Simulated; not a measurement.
NbN: geometry relaxation (part 1 of 2)

The run: geometry relaxation of NbN (P6₃/mmc, 4 atoms in the cell). Method and program: DFT, PBE, PAW with the program's default frozen-core files, scalar-relativistic, no spin polarisation.

The structure was built on a prototype by a generator; it need not be a known phase. Its volume is 0.70 times that of the source entry. It belongs to a series of runs on one base structure; here: NiAs relaxed under pressure, PAW files. Figures and captions count atoms from 1; the log counts them from 0 in places.

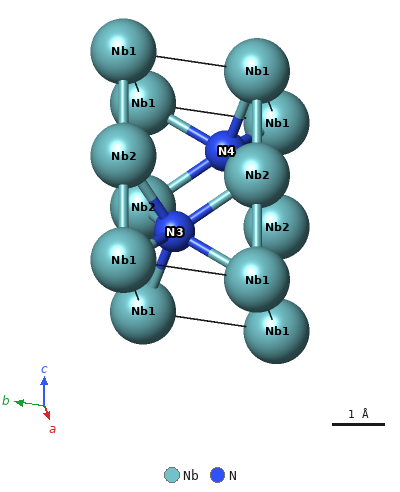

Figure 1. The structure as given in the input (ball-and-stick view of the cell of the calculation, seen at an oblique angle; atoms are numbered from 1 in the order of the input). Near neighbours in the crystal (not all of them lie inside the picture): Nb has 6 N at 1.96 Å and 2 Nb at 2.19 Å; N has 6 Nb at 1.96 Å.

**Input file**
```yaml
crystal:
  lattice:
    - [2.8251088515, 0.0, 0.0]
    - [-1.4125544257, 2.4466160338, 0.0]
    - [0.0, 0.0, 4.3789187198]
  atoms:
    - { symbol: Nb, position: [0.0, 0.0, 0.0] }
    - { symbol: Nb, position: [0.0, 0.0, 0.5] }
    - { symbol: "N", position: [0.3333333333, 0.6666666667, 0.25] }
    - { symbol: "N", position: [0.6666666667, 0.3333333333, 0.75] }
kpoints:
  mp_grid: { grid: [12, 12, 7] }
scf:
  occupations: { method: fermi_dirac, width: 0.1 }
hamiltonian:
  xc: pbe
  pseudopotentials: { kind: paw }
output:
  forces: true
  stress: true
  eigenvalues: true
relax:
  f_tol: 0.005
  max_steps: 40
  cell: { p_target: 240.0, stress_tol: 0.12 }
```

Launch command:
```bash
dft run input.yaml --threads 1 --pin off --max-ram 3584MiB --backend cpu --events-out ev --progress --plain --runs-dir out
```

**Log**
```
Engine: dft, x86_64-unknown-linux-gnu
Pseudopotentials: kind: paw
Pseudopotential: Nb, paw, valence charge 13, recommended cutoff 420 eV (normal), Nb.paw
Pseudopotential: N, paw, valence charge 5, recommended cutoff 420 eV (normal), N.paw
Functional definition: PBE
  parameter kappa = 0.804
  parameter beta = 0.06672455060314922
  exchange = pbe_x(kappa = kappa, mu = beta*pi^2/3)
  correlation = pbe_c(beta = beta)
Crystal: 4 atoms, lattice volume = 30.267 Å³
Basis set: ecut = 420 eV, 591 PW (Γ), exchange–correlation on 40×40×60 points (8 copies of the dense FFT grid, shifted against one another)
Bands: 22, of which v1, the nominal top of the filled ones, is band 18 counted from 1 (17 counted from 0)
Symmetry: 24 space group operations
Space group: P63/mmc (ITA 194), of the structure as read, at distance tolerance 3.1e-5 Å
k-points: 76 of 1008
Non-local potential: Nb, projectors of the file, l = 0: 3, l = 1: 2, l = 2: 2, l = 3: 1
Non-local potential: N, projectors of the file, l = 0: 2, l = 1: 2, l = 2: 1
PAW form: soft (Blöchl's): semilocal exchange-correlation on the pseudo side does not see the compensation charge
PAW one-centre angular grid: Nb, 590 points (default); XC on 64 Gauss nodes
PAW one-centre angular grid: N, 110 points (default); XC on 64 Gauss nodes
Initial density: superposition of atomic densities (neutral atoms: chi_scale 0, normalization atom), corrected by the library's trained network
Initial wavefunctions: pseudopotential atomic-orbital guess
Functional: x = pbe(κ = 0.804, μ = 0.2195149727645171), c = pbe(β = 0.06672455060314922)
SCF iter   1: F=—  HF=-9865.102542 eV  |F-HF|=—  |Δ(HF+E_count)|=         —  Δρ=1.24e-2  dr2=2.78e-2  ethr=1.77e-3  ⟨swp⟩=5.4  Hψ=8113  notcnv=0
preconditioner: auto → none  [metal: Δε(μ)=0.037 eV  Ē_g=19.948 eV  σ=0.100 eV  W_gap=0.09  n_scr=8 (ndim 8)  ℏωp=38.2 eV  f_vac=0.000  D(μ)=1.77/eV (n_scr^D=22)  sad-step TF]
SCF iter   2: F=—  HF=-9865.098694 eV  |F-HF|=—  |Δ(HF+E_count)|=   3.85e-3  Δρ=7.23e-3  dr2=9.94e-3  ethr=7.74e-5  ⟨swp⟩=1.1  Hψ=2291  notcnv=0
SCF iter   3: F=—  HF=-9865.097563 eV  |F-HF|=—  |Δ(HF+E_count)|=   1.13e-3  Δρ=5.38e-4  dr2=3.35e-5  ethr=2.76e-5  ⟨swp⟩=2.3  Hψ=2607  notcnv=0
SCF iter   4: F=—  HF=-9865.097663 eV  |F-HF|=—  |Δ(HF+E_count)|=   9.99e-5  Δρ=1.06e-4  dr2=2.67e-6  ethr=9.32e-8  ⟨swp⟩=2.0  Hψ=2901  notcnv=0
iter 5 did not close the SCF: its close was put off for the readings that it lacked (scf_convergence_deferred on its scf_iter line)
SCF iter   5: F=-9865.097663 eV  HF=-9865.097663 eV  |F-HF|=1.82e-8  |Δ(HF+E_count)|=   4.28e-7  Δρ=1.67e-5  dr2=2.97e-8  ethr=7.43e-9  ⟨swp⟩=2.1  Hψ=2599  notcnv=0
SCF iter   6: F=-9865.097663 eV  HF=-9865.097663 eV  |F-HF|=1.60e-10  |Δ(HF+E_count)|=   2.71e-8  Δρ=3.03e-6  dr2=9.62e-10  ethr=8.25e-11  ⟨swp⟩=2.2  Hψ=6249  notcnv=0
the search or the solves at the SCF's close seem to have found levels that the self-consistency loop had missed (the run counts 1). By its estimate they hold under 1e-12 electrons; where the run keeps them, the occupations were computed again with them
SCF 1 converged in 6 iterations: F = -9865.097663 eV  dr2 = 9.62e-10
  greatest PAW one-centre occupation: 1.001 electrons in one spin orbital (limit 2), on the Nb atom at site 0 (counted from 0), in its partial waves of l = 1
relax step   1: F+E_penalty+E_count = -9865.09766267 eV  Δ(F+E_penalty+E_count) = +0.000e0 eV  max|allowed force component| = 5.089e-16 eV/Å  Δτ_max = 0.0000 Å  P = +282.122 GPa  Ω = 30.267 Å³  (6 SCF iters, dr2 threshold 1.00e-7 eV, accepted)
Crystal: 4 atoms, lattice volume = 30.999 Å³
Basis set: ecut = 420 eV, 603 PW (Γ), exchange–correlation on 40×40×60 points (8 copies of the dense FFT grid, shifted against one another)
Initial density: handed on by an earlier stage of this run
Initial wavefunctions: those handed on with the density
iter 1 solved again at ethr=1.74e-4 eV; its pass at ethr=3.10e-3 eV (dr2=6.27e-2 eV) is discarded
SCF iter   1: F=—  HF=-9867.456017 eV  |F-HF|=—  |Δ(HF+E_count)|=         —  Δρ=1.50e-2  dr2=6.29e-2  ethr=1.74e-4  ⟨swp⟩=1.1  Hψ=12053  notcnv=0
preconditioner: auto → Kerker (q_TF=auto, 2.797 Å⁻¹)  [metal: Δε(μ)=0.009 eV  Ē_g=19.727 eV  σ=0.100 eV  W_gap=0.02  n_scr=10 (ndim 8)  ℏωp=37.7 eV  f_vac=0.000  D(μ)=1.96/eV (n_scr^D=22)]
SCF iter   2: F=—  HF=-9867.440290 eV  |F-HF|=—  |Δ(HF+E_count)|=   1.57e-2  Δρ=7.69e-3  dr2=1.86e-2  ethr=1.74e-4  ⟨swp⟩=2.3  Hψ=2371  notcnv=0
SCF iter   3: F=—  HF=-9867.433886 eV  |F-HF|=—  |Δ(HF+E_count)|=   6.40e-3  Δρ=2.09e-3  dr2=1.30e-3  ethr=5.15e-5  ⟨swp⟩=3.0  Hψ=3021  notcnv=0
SCF iter   4: F=—  HF=-9867.433499 eV  |F-HF|=—  |Δ(HF+E_count)|=   3.87e-4  Δρ=5.37e-4  dr2=4.85e-5  ethr=3.62e-6  ⟨swp⟩=2.0  Hψ=2440  notcnv=0
SCF iter   5: F=—  HF=-9867.433632 eV  |F-HF|=—  |Δ(HF+E_count)|=   1.34e-4  Δρ=9.32e-5  dr2=1.26e-6  ethr=1.35e-7  ⟨swp⟩=2.7  Hψ=3230  notcnv=0
SCF iter   6: F=-9867.433633 eV  HF=-9867.433633 eV  |F-HF|=2.72e-8  |Δ(HF+E_count)|=   4.77e-7  Δρ=1.74e-5  dr2=7.08e-8  ethr=1.11e-9  ⟨swp⟩=6.3  Hψ=7666  notcnv=0
SCF 2 converged in 6 iterations: F = -9867.433633 eV  dr2 = 7.08e-8
  greatest PAW one-centre occupation: 1.000 electrons in one spin orbital (limit 2), on the Nb atom at site 1 (counted from 0), in its partial waves of l = 1
relax step   2: F+E_penalty+E_count = -9867.43363271 eV  Δ(F+E_penalty+E_count) = -2.336e0 eV  max|allowed force component| = 2.313e-16 eV/Å  Δτ_max = 0.0000 Å  P = +245.097 GPa  Ω = 30.999 Å³  energy of the carried Pulay correction = -2.675e-3 eV  (6 SCF iters, dr2 threshold 4.00e-7 eV, accepted)
Crystal: 4 atoms, lattice volume = 30.811 Å³
Basis set: ecut = 420 eV, 599 PW (Γ), exchange–correlation on 40×40×60 points (8 copies of the dense FFT grid, shifted against one another)
iter 1 solved again at ethr=1.89e-4 eV; its pass at ethr=3.10e-3 eV (dr2=6.80e-2 eV) is discarded
SCF iter   1: F=—  HF=-9868.347787 eV  |F-HF|=—  |Δ(HF+E_count)|=         —  Δρ=1.55e-2  dr2=6.85e-2  ethr=1.89e-4  ⟨swp⟩=1.0  Hψ=12106  notcnv=0
preconditioner: auto → Kerker (q_TF=auto, 2.800 Å⁻¹)  [metal: Δε(μ)=0.010 eV  Ē_g=19.771 eV  σ=0.100 eV  W_gap=0.02  n_scr=10 (ndim 8)  ℏωp=37.8 eV  f_vac=0.000  D(μ)=1.52/eV (n_scr^D=22)]
SCF iter   2: F=—  HF=-9868.330445 eV  |F-HF|=—  |Δ(HF+E_count)|=   1.73e-2  Δρ=9.19e-3  dr2=2.53e-2  ethr=1.89e-4  ⟨swp⟩=1.0  Hψ=1674  notcnv=0
SCF iter   3: F=—  HF=-9868.320771 eV  |F-HF|=—  |Δ(HF+E_count)|=   9.67e-3  Δρ=1.21e-3  dr2=2.55e-4  ethr=7.03e-5  ⟨swp⟩=2.0  Hψ=2899  notcnv=0
SCF iter   4: F=—  HF=-9868.320897 eV  |F-HF|=—  |Δ(HF+E_count)|=   1.25e-4  Δρ=4.45e-4  dr2=3.27e-5  ethr=7.09e-7  ⟨swp⟩=2.0  Hψ=2418  notcnv=0
SCF iter   5: F=—  HF=-9868.320895 eV  |F-HF|=—  |Δ(HF+E_count)|=   1.69e-6  Δρ=7.01e-5  dr2=6.34e-7  ethr=9.08e-8  ⟨swp⟩=2.0  Hψ=2413  notcnv=0
SCF iter   6: F=-9868.320895 eV  HF=-9868.320895 eV  |F-HF|=4.13e-9  |Δ(HF+E_count)|=   4.22e-7  Δρ=1.31e-5  dr2=2.54e-8  ethr=1.11e-9  ⟨swp⟩=5.9  Hψ=7321  notcnv=0
SCF 3 converged in 6 iterations: F = -9868.320895 eV  dr2 = 2.54e-8
relax step   3: F+E_penalty+E_count = -9868.32089524 eV  Δ(F+E_penalty+E_count) = -8.873e-1 eV  max|allowed force component| = 6.291e-16 eV/Å  Δτ_max = 0.0000 Å  P = +242.380 GPa  Ω = 30.811 Å³  energy of the carried Pulay correction = -1.816e-3 eV  (6 SCF iters, dr2 threshold 4.00e-7 eV, accepted)
Crystal: 4 atoms, lattice volume = 30.416 Å³
Basis set: ecut = 420 eV, 623 PW (Γ), exchange–correlation on 40×40×60 points (8 copies of the dense FFT grid, shifted against one another)
iter 1 solved again at ethr=1.72e-4 eV; its pass at ethr=3.10e-3 eV (dr2=6.19e-2 eV) is discarded
SCF iter   1: F=—  HF=-9868.743525 eV  |F-HF|=—  |Δ(HF+E_count)|=         —  Δρ=1.47e-2  dr2=6.22e-2  ethr=1.72e-4  ⟨swp⟩=1.0  Hψ=12284  notcnv=0
preconditioner: auto → Kerker (q_TF=auto, 2.806 Å⁻¹)  [metal: Δε(μ)=0.033 eV  Ē_g=19.919 eV  σ=0.100 eV  W_gap=0.08  n_scr=10 (ndim 8)  ℏωp=38.1 eV  f_vac=0.000  D(μ)=1.17/eV (n_scr^D=4)]
SCF iter   2: F=—  HF=-9868.727017 eV  |F-HF|=—  |Δ(HF+E_count)|=   1.65e-2  Δρ=8.65e-3  dr2=2.32e-2  ethr=1.72e-4  ⟨swp⟩=1.0  Hψ=1674  notcnv=0
SCF iter   3: F=—  HF=-9868.717606 eV  |F-HF|=—  |Δ(HF+E_count)|=   9.41e-3  Δρ=1.09e-3  dr2=1.76e-4  ethr=6.45e-5  ⟨swp⟩=2.0  Hψ=2853  notcnv=0
SCF iter   4: F=—  HF=-9868.717692 eV  |F-HF|=—  |Δ(HF+E_count)|=   8.63e-5  Δρ=1.99e-4  dr2=7.34e-6  ethr=4.90e-7  ⟨swp⟩=2.5  Hψ=2955  notcnv=0
SCF iter   5: F=—  HF=-9868.717692 eV  |F-HF|=—  |Δ(HF+E_count)|=   5.28e-7  Δρ=6.77e-5  dr2=1.06e-6  ethr=1.11e-9  ⟨swp⟩=7.2  Hψ=8538  notcnv=0
SCF iter   6: F=-9868.717691 eV  HF=-9868.717691 eV  |F-HF|=1.09e-8  |Δ(HF+E_count)|=   1.33e-7  Δρ=1.60e-5  dr2=4.82e-8  ethr=1.11e-9  ⟨swp⟩=5.0  Hψ=6236  notcnv=0
SCF 4 converged in 6 iterations: F = -9868.717691 eV  dr2 = 4.82e-8
relax step   4: F+E_penalty+E_count = -9868.71769147 eV  Δ(F+E_penalty+E_count) = -3.968e-1 eV  max|allowed force component| = 3.886e-16 eV/Å  Δτ_max = 0.0000 Å  P = +246.883 GPa  Ω = 30.416 Å³  energy of the carried Pulay correction = -1.575e-4 eV  (6 SCF iters, dr2 threshold 4.00e-7 eV, accepted)
Crystal: 4 atoms, lattice volume = 30.114 Å³
iter 1 solved again at ethr=1.02e-4 eV; its pass at ethr=3.10e-3 eV (dr2=3.66e-2 eV) is discarded
SCF iter   1: F=—  HF=-9868.802535 eV  |F-HF|=—  |Δ(HF+E_count)|=         —  Δρ=1.14e-2  dr2=3.68e-2  ethr=1.02e-4  ⟨swp⟩=1.0  Hψ=12471  notcnv=0
preconditioner: auto → none  [metal: Δε(μ)=0.022 eV  Ē_g=20.025 eV  σ=0.100 eV  W_gap=0.06  n_scr=4 (ndim 8)  ℏωp=38.3 eV  f_vac=0.000  D(μ)=0.97/eV (n_scr^D=4)]
SCF iter   2: F=—  HF=-9868.787670 eV  |F-HF|=—  |Δ(HF+E_count)|=   1.49e-2  Δρ=3.20e-3  dr2=1.76e-3  ethr=1.02e-4  ⟨swp⟩=2.9  Hψ=3002  notcnv=0
SCF iter   3: F=—  HF=-9868.787285 eV  |F-HF|=—  |Δ(HF+E_count)|=   3.85e-4  Δρ=8.32e-4  dr2=4.42e-5  ethr=4.88e-6  ⟨swp⟩=2.3  Hψ=2916  notcnv=0
SCF iter   4: F=—  HF=-9868.787261 eV  |F-HF|=—  |Δ(HF+E_count)|=   2.37e-5  Δρ=8.59e-5  dr2=1.18e-6  ethr=1.23e-7  ⟨swp⟩=2.0  Hψ=2506  notcnv=0
iter 5 did not close the SCF: its close was put off for the readings that it lacked (scf_convergence_deferred on its scf_iter line)
SCF iter   5: F=-9868.787261 eV  HF=-9868.787261 eV  |F-HF|=3.31e-10  |Δ(HF+E_count)|=   2.69e-8  Δρ=8.22e-6  dr2=6.18e-9  ethr=3.28e-9  ⟨swp⟩=2.0  Hψ=2401  notcnv=0
SCF iter   6: F=-9868.787261 eV  HF=-9868.787261 eV  |F-HF|=4.91e-11  |Δ(HF+E_count)|=   3.36e-9  Δρ=1.10e-6  dr2=1.66e-10  ethr=1.72e-11  ⟨swp⟩=1.4  Hψ=5302  notcnv=0
the search or the solves at the SCF's close seem to have found levels that the self-consistency loop had missed (the run counts 1). By its estimate they hold under 1e-12 electrons; where the run keeps them, the occupations were computed again with them
SCF 5 converged in 6 iterations: F = -9868.787261 eV  dr2 = 1.66e-10
  greatest PAW one-centre occupation: 1.001 electrons in one spin orbital (limit 2), on the Nb atom at site 1 (counted from 0), in its partial waves of l = 1
relax step   5: F+E_penalty+E_count = -9868.78726112 eV  Δ(F+E_penalty+E_count) = -6.957e-2 eV  max|allowed force component| = 4.996e-16 eV/Å  Δτ_max = 0.0000 Å  P = +247.822 GPa  Ω = 30.114 Å³  energy of the carried Pulay correction = +1.162e-3 eV  (6 SCF iters, dr2 threshold 4.00e-7 eV, accepted)
Crystal: 4 atoms, lattice volume = 30.295 Å³
iter 1 solved again at ethr=3.23e-5 eV; its pass at ethr=3.10e-3 eV (dr2=1.16e-2 eV) is discarded
SCF iter   1: F=—  HF=-9869.121841 eV  |F-HF|=—  |Δ(HF+E_count)|=         —  Δρ=6.53e-3  dr2=1.24e-2  ethr=3.23e-5  ⟨swp⟩=1.6  Hψ=10902  notcnv=0
preconditioner: auto → none  [metal: Δε(μ)=0.099 eV  Ē_g=19.981 eV  σ=0.100 eV  W_gap=0.23  n_scr=4 (ndim 8)  ℏωp=38.2 eV  f_vac=0.000  D(μ)=0.85/eV (n_scr^D=2)]
SCF iter   2: F=—  HF=-9869.117903 eV  |F-HF|=—  |Δ(HF+E_count)|=   3.94e-3  Δρ=1.50e-3  dr2=4.24e-4  ethr=3.23e-5  ⟨swp⟩=2.0  Hψ=2375  notcnv=0
SCF iter   3: F=—  HF=-9869.117838 eV  |F-HF|=—  |Δ(HF+E_count)|=   6.55e-5  Δρ=3.93e-4  dr2=1.09e-5  ethr=1.18e-6  ⟨swp⟩=2.4  Hψ=2954  notcnv=0
SCF iter   4: F=—  HF=-9869.117698 eV  |F-HF|=—  |Δ(HF+E_count)|=   1.40e-4  Δρ=8.71e-5  dr2=5.74e-7  ethr=3.04e-8  ⟨swp⟩=2.2  Hψ=2529  notcnv=0
iter 5 did not close the SCF: its close was put off for the readings that it lacked (scf_convergence_deferred on its scf_iter line)
SCF iter   5: F=-9869.117699 eV  HF=-9869.117699 eV  |F-HF|=6.31e-10  |Δ(HF+E_count)|=   3.85e-7  Δρ=6.38e-6  dr2=3.80e-9  ethr=1.60e-9  ⟨swp⟩=2.2  Hψ=3018  notcnv=0
SCF iter   6: F=-9869.117699 eV  HF=-9869.117699 eV  |F-HF|=1.09e-11  |Δ(HF+E_count)|=  2.11e-10  Δρ=6.42e-7  dr2=5.18e-11  ethr=1.06e-11  ⟨swp⟩=1.7  Hψ=5112  notcnv=0
SCF 6 converged in 6 iterations: F = -9869.117699 eV  dr2 = 5.18e-11
relax step   6: F+E_penalty+E_count = -9869.11769862 eV  Δ(F+E_penalty+E_count) = -3.304e-1 eV  max|allowed force component| = 4.626e-16 eV/Å  Δτ_max = 0.0000 Å  P = +236.005 GPa  Ω = 30.295 Å³  energy of the carried Pulay correction = +5.289e-4 eV  (6 SCF iters, dr2 threshold 4.00e-7 eV, accepted)
Crystal: 4 atoms, lattice volume = 30.183 Å³
iter 1 solved again at ethr=9.45e-7 eV; its pass at ethr=3.10e-3 eV (dr2=3.40e-4 eV) is discarded
SCF iter   1: F=—  HF=-9868.952423 eV  |F-HF|=—  |Δ(HF+E_count)|=         —  Δρ=1.15e-3  dr2=3.11e-4  ethr=9.45e-7  ⟨swp⟩=2.0  Hψ=10185  notcnv=0
preconditioner: auto → none  [metal: Δε(μ)=0.053 eV  Ē_g=20.022 eV  σ=0.100 eV  W_gap=0.13  n_scr=4 (ndim 8)  ℏωp=38.2 eV  f_vac=0.000  D(μ)=0.85/eV (n_scr^D=2)]
SCF iter   2: F=—  HF=-9868.952188 eV  |F-HF|=—  |Δ(HF+E_count)|=   2.35e-4  Δρ=2.48e-4  dr2=1.25e-5  ethr=8.63e-7  ⟨swp⟩=2.0  Hψ=2385  notcnv=0
iter 3 did not close the SCF: its close was put off for the readings that it lacked (scf_convergence_deferred on its scf_iter line)
SCF iter   3: F=-9868.952187 eV  HF=-9868.952187 eV  |F-HF|=2.61e-7  |Δ(HF+E_count)|=   1.41e-6  Δρ=5.37e-5  dr2=2.36e-7  ethr=3.46e-8  ⟨swp⟩=2.0  Hψ=2448  notcnv=0
iter 4 did not close the SCF: its close was put off for the readings that it lacked (scf_convergence_deferred on its scf_iter line)
SCF iter   4: F=-9868.952187 eV  HF=-9868.952187 eV  |F-HF|=4.86e-9  |Δ(HF+E_count)|=   3.15e-7  Δρ=8.31e-6  dr2=5.21e-9  ethr=6.55e-10  ⟨swp⟩=2.8  Hψ=3261  notcnv=0
iter 5 did not close the SCF: its close was put off for the readings that it lacked (scf_convergence_deferred on its scf_iter line)
SCF iter   5: F=-9868.952187 eV  HF=-9868.952187 eV  |F-HF|=9.09e-12  |Δ(HF+E_count)|=   5.56e-9  Δρ=6.58e-7  dr2=4.06e-11  ethr=1.45e-11  ⟨swp⟩=2.3  Hψ=2331  notcnv=0
SCF iter   6: F=-9868.952187 eV  HF=-9868.952187 eV  |F-HF|=0.00e0  |Δ(HF+E_count)|=  2.36e-11  Δρ=9.95e-8  dr2=1.17e-12  ethr=1.00e-12  ⟨swp⟩=1.0  Hψ=3696  notcnv=0
SCF 7 converged in 6 iterations: F = -9868.952187 eV  dr2 = 1.17e-12
relax step   7: F+E_penalty+E_count = -9868.95218719 eV  Δ(F+E_penalty+E_count) = +1.655e-1 eV  max|allowed force component| = 4.996e-16 eV/Å  Δτ_max = 0.0000 Å  P = +240.030 GPa  Ω = 30.183 Å³  energy of the carried Pulay correction = +9.639e-4 eV  (6 SCF iters, dr2 threshold 4.00e-7 eV, accepted)
Basis set: ecut = 420 eV, 599 PW (Γ), exchange–correlation on 36×36×72 points (8 copies of the dense FFT grid, shifted against one another)
Initial wavefunctions: pseudopotential atomic-orbital guess (no wavefunctions were taken with the density)
iter 1 solved again at ethr=1.59e-6 eV; its pass at ethr=3.10e-3 eV (dr2=5.72e-4 eV) is discarded
SCF iter   1: F=—  HF=-9869.050988 eV  |F-HF|=—  |Δ(HF+E_count)|=         —  Δρ=3.57e-3  dr2=6.60e-4  ethr=1.59e-6  ⟨swp⟩=2.5  Hψ=11336  notcnv=0
preconditioner: auto → none  [metal: Δε(μ)=0.055 eV  Ē_g=20.020 eV  σ=0.100 eV  W_gap=0.14  n_scr=4 (ndim 8)  ℏωp=38.2 eV  f_vac=0.000  D(μ)=0.85/eV (n_scr^D=2)]
SCF iter   2: F=—  HF=-9869.051404 eV  |F-HF|=—  |Δ(HF+E_count)|=   4.16e-4  Δρ=1.67e-3  dr2=9.23e-5  ethr=1.59e-6  ⟨swp⟩=2.0  Hψ=2351  notcnv=0
SCF iter   3: F=—  HF=-9869.051567 eV  |F-HF|=—  |Δ(HF+E_count)|=   1.63e-4  Δρ=3.39e-4  dr2=3.64e-6  ethr=2.57e-7  ⟨swp⟩=2.3  Hψ=2456  notcnv=0
SCF iter   4: F=—  HF=-9869.051577 eV  |F-HF|=—  |Δ(HF+E_count)|=   9.40e-6  Δρ=1.82e-5  dr2=3.62e-8  ethr=1.01e-8  ⟨swp⟩=2.1  Hψ=2491  notcnv=0
SCF iter   5: F=—  HF=-9869.051577 eV  |F-HF|=—  |Δ(HF+E_count)|=   1.78e-8  Δρ=2.78e-6  dr2=8.34e-10  ethr=1.01e-10  ⟨swp⟩=2.3  Hψ=3055  notcnv=0
SCF iter   6: F=-9869.051577 eV  HF=-9869.051577 eV  |F-HF|=0.00e0  |Δ(HF+E_count)|=  2.00e-10  Δρ=3.78e-7  dr2=9.03e-12  ethr=1.00e-12  ⟨swp⟩=5.0  Hψ=6463  notcnv=0
SCF 8 converged in 6 iterations: F = -9869.051577 eV  dr2 = 9.03e-12
relax step   8: F+E_penalty+E_count = -9869.05157685 eV  Δ(F+E_penalty+E_count) = -9.939e-2 eV  max|allowed force component| = 4.348e-16 eV/Å  Δτ_max = 0.0000 Å  P = +243.259 GPa  Ω = 30.183 Å³  stress off target by 8.76e0 GPa  SCF on the basis re-selected at this cell (its energy is not comparable with the rows above)  (6 SCF iters)
basis re-selected at this cell: Δ(F+E_penalty+E_count) = -9.939e-2 eV, ΔP = +3.228 GPa vs the last step (what re-selecting the basis moved, of the pressure what is left beyond the Pulay correction that the steps carried, after the strain that the cell walked since its last selection, with what the two solves' SCF thresholds leave and, on support functions, any second-order correction that the steps lacked; it is no measure of the basis error at this ecutwfc). The dense FFT grid was sized anew with the basis: this SCF ran on 18×18×36 points, the steps before it on 20×20×30, so part of this shift can come from that change (see relax.cell in the input reference). This SCF's stress stands 8.76e0 GPa from its target on what of the cell is left free (relax.cell.stress_tol is 1.20e-1 GPa) and its largest allowed force component is 4.35e-16 eV/Å (relax.f_tol is 5.00e-3 eV/Å): not within both, so this SCF does not close the relaxation
Crystal: 4 atoms, lattice volume = 30.235 Å³
iter 1 solved again at ethr=2.65e-6 eV; its pass at ethr=3.10e-3 eV (dr2=9.54e-4 eV) is discarded
```

Run time: the run behind this (4 atoms in its input) took 11 s (wall time) on one thread of AMD EPYC 9R45 (Zen 5), with a peak memory of 0.39 GiB. The host was shared, and the program was a development build.
